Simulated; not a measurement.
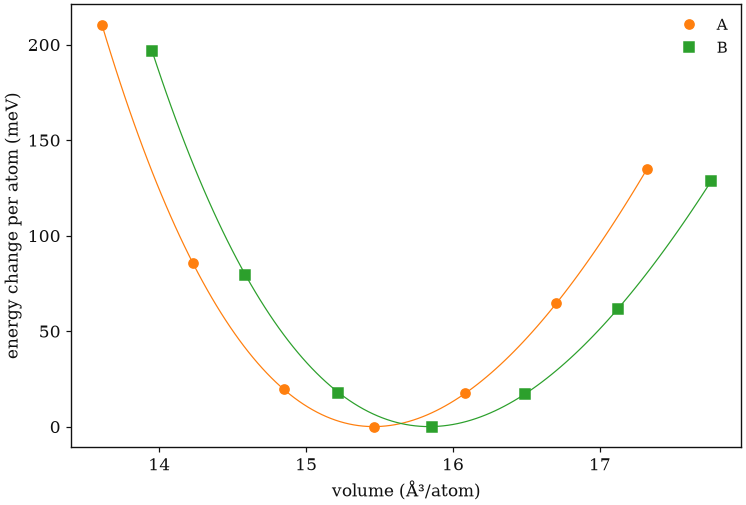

The figure compares two calculations of the energy against volume, each curve from its own zero. The first is for Ru, space group Pm-3m (No. 221).

The cell holds 1 atom.

Computed with an electronic-structure code: plane-wave DFT, scalar-relativistic PAW made under PBE with cores redone for the functional, no dispersion; the given relaxed cell is scaled uniformly, energy at zero smearing counts from the unscaled cell, pressure at the given Fermi-Dirac smearing is positive in compression. Level: PBE, no spin polarisation.

wave cutoff 420 eV; smearing width 0.1 eV; k mesh 14×14×14.

In the second, the level changes from PBE to r2SCAN, each curve being scaled from that level's own relaxed cell. The second calculation uses wave cutoff 500 eV.

Question: Which of A and B is the second calculation, and what did the change do?

Answer: A. The equilibrium volume falls from 15.84 to 15.46 Å³/atom (−2.4 %) and the bulk modulus rises from 220 to 239 GPa (+8.6 %).

V0 and the bulk modulus come from third-order Birch–Murnaghan fits.

Wall-clock times: PBE equation of state (7 runs), 1.9 to 3.4 s each; r2SCAN equation of state (7 runs), 3.2 to 5.9 s each. They ran on one thread of Intel Xeon Platinum 8259CL (Skylake/Cascade Lake). Each time covers all that its run computed. The hosts were shared, and the program was a development build.
